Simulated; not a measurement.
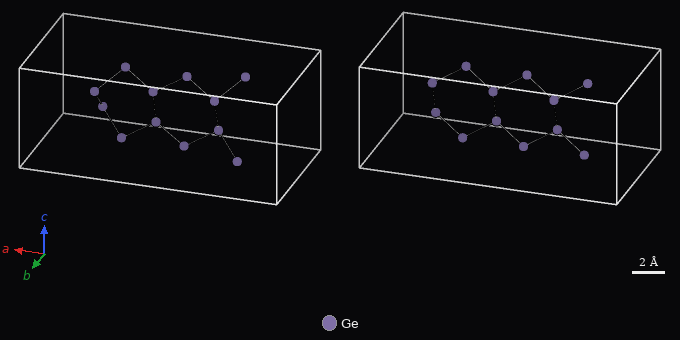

Two geometries of a wire of composition Ge, drawn at one scale. One is the start of a relaxation, the other its converged end. A ball-and-stick model of the cell of the calculation, with the vacuum cut short, seen from a free direction.

These are results of DFT PBE, scalar-relativistic, plane waves, PAW, not measurements. Set-up: plane-wave cutoff 420 eV; k-point mesh 1 × 1 × 8; occupations gaussian; smearing width 0.05 eV; no spin polarisation; cell relaxed at fixed a, b, alpha, beta, gamma; force threshold 0.02 eV/Å; at most 45 steps.

> Which of the two is the end point?

The left one is the relaxed one. Case: armchair ribbon, 6 formula units a period. The energy falls by 0.579 eV per cell of the calculation in 7 accepted moves (9 points after the start). Largest force component: 0.35 eV/Å at the start, 0.0032 eV/Å at the end. The line search rejected the trial step at point 4 of the run, counted from 0. At 1 point the geometry stayed and the basis and grid were re-selected for the new cell (energy shift of 0.4 meV per cell of the calculation at most each time). The largest moves relative to the centre of the atoms, 0.62 Å, are those of Ge atoms. Along the periodic axis the drawn cell goes c 7.004 → 6.929 Å (−1.1 %). Some distances before and after: Ge–Ge 2.431 → 2.495 Å, Ge–Ge 2.431 → 2.383 Å, Ge–Ge 2.431 → 2.411 Å, Ge–Ge 2.431 → 2.438 Å. Bond angles that change, for instance: Ge–Ge–Ge 112.5° → 95.2°, Ge–Ge–Ge 112.5° → 100.0°, Ge–Ge–Ge 112.5° → 116.7°. Cost: 3.5 min on 4 threads of Intel(R) Xeon(R) Platinum 8259CL CPU @ 2.50GHz (Skylake/Cascade Lake), on a shared host, peak memory 3.2 GiB.
